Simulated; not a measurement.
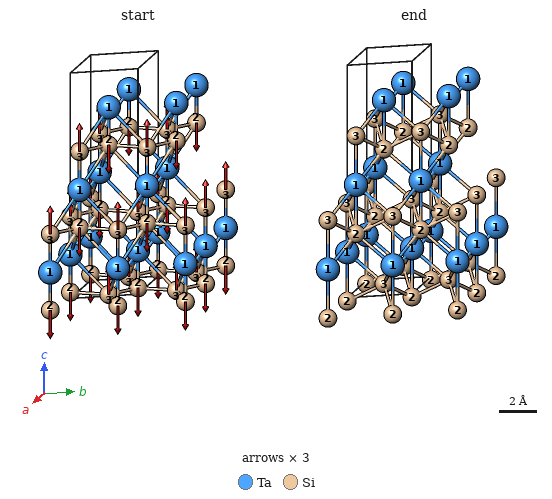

The structure of crystalline TaSi2 (a generated structure, set up in R3m) (coarse preliminary run) before (left) and after (right) a relaxation, at one scale. The red arrows give the displacements (the part carried along by the change of the cell is left out), 3 times their true length.

A ball-and-stick model of the larger cell on standard axes (3 times the calculation's cell), repeated 2 × 2 × 1 with one cell outlined, seen slightly off an axis.

All numbers below come from DFT PBE, scalar-relativistic, plane waves, PAW.

The input:
```yaml
crystal:
  lattice:
    - [1.87887559, 1.08476933, 4.22857708]
    - [-1.87887559, 1.08476933, 4.22857708]
    - [0.0, -2.16953865, 4.22857708]
  atoms:
    - { symbol: Ta, position: [0.19507921, 0.19507921, 0.19507921] }
    - { symbol: Si, position: [0.02755593, 0.02755593, 0.02755593] }
    - { symbol: Si, position: [0.36523021, 0.36523021, 0.36523021] }
basis:
  ecutwfc: 420
kpoints:
  mp_grid: { grid: [6, 6, 6] }
hamiltonian:
  xc: pbe
scf:
  occupations: { method: gaussian, width: 0.1 }
  lower_state_search: "off"
output:
  forces: true
  stress: true
  eigenvalues: true
relax:
  adjacent_minimum: "off"
  f_tol: 0.04
  max_steps: 70
  cell: { stress_tol: 0.4 }
```

Run as
```bash
dft run input.yaml --threads 1 --pin off --max-ram 2560MiB --backend cpu --events-out ev --progress --plain --runs-dir out
```

### Summarise the run.

The energy falls by 4.778 eV per cell of the calculation in 6 accepted moves (7 points after the start). The largest force component goes from 9.1 to 0.021 eV/Å. The pressure goes from 27.55 to −0.13 GPa. The SCF was repeated once at an unchanged geometry on a basis and grid sized afresh for the cell, which shifted the energy by 0.2 meV per cell of the calculation at most. The largest move relative to the cell is that of Si2, 0.55 Å along −c. Largest moves by element: Si 0.55 Å, Ta 0.01 Å. Cell: a = b 3.758 → 3.602 Å (−4.1 %), c 12.686 → 13.077 Å (+3.1 %). Volume −5.3 %. Near-neighbour distances that change, for instance: Ta1–Si2 2.125 → 2.752 Å, Ta1–Si3 2.158 → 2.752 Å, Ta1–Si2 (another image) 3.022 → 2.628 Å, Ta1–Si3 (another image) 2.999 → 2.629 Å. Within 0.06 Å the space group is R-3m at the start and R-3m at the end; at a tighter tolerance it can be lower. The run took 27 s on 1 thread of Arm Neoverse V2 (shared host), peak memory 0.35 GiB.
